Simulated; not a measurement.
System: HfS₂, space group P-3m1 (No. 164) (cell built by us, not taken from a database).

The given structure:
```
CELL_PARAMETERS angstrom
3.52139 0.00000 0.00000
-1.76069 3.04961 0.00000
0.00000 0.00000 5.70201
ATOMIC_POSITIONS crystal
Hf 0.00000 0.00000 0.00000
S 0.33333 0.66667 0.25886
S 0.66667 0.33333 0.74114
```

Calculation: Born effective charges by linear response at the zone centre, in units of the proton charge, Cartesian axes of the given cell; DFT, r2SCAN, plane waves, PAW. Level: r2SCAN, no spin polarisation.

| setting | value |
| --- | --- |
| periodic directions | 3 |
| potentials | PAW |
| wave cutoff | 500 eV |
| k mesh | 6×6×4 |

Predict the mean Born effective charge of each atom. The cases: Hf; S 1; S 2.

The largest in size is that of Hf, 5.09 e, and the charges add up to 0.00 e. Hf is the most anisotropic: its diagonal components run from 2.21 to 6.53 e. The Born charge xx, in e, is 6.528 for Hf, −3.264 for S 1 and −3.264 for S 2. The Born charge zz, in e, is 2.212 for Hf, −1.106 for S 1 and −1.106 for S 2.

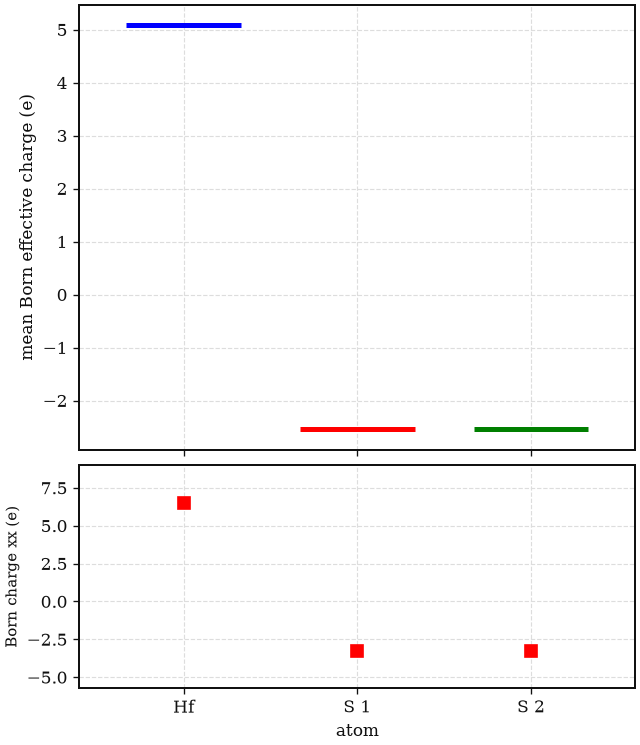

Timing: the run behind this (3 atoms in its input) needed 4.1 min (wall time) on 2 threads of AMD EPYC 7R13 (Zen 3), with a peak memory of 2.8 GiB. Launch command: `dft run input.yaml --threads 2 --pin off --max-ram 20275MiB --backend cpu --events-out ev --progress --plain --runs-dir out`. The host was shared, and the program was a development build.
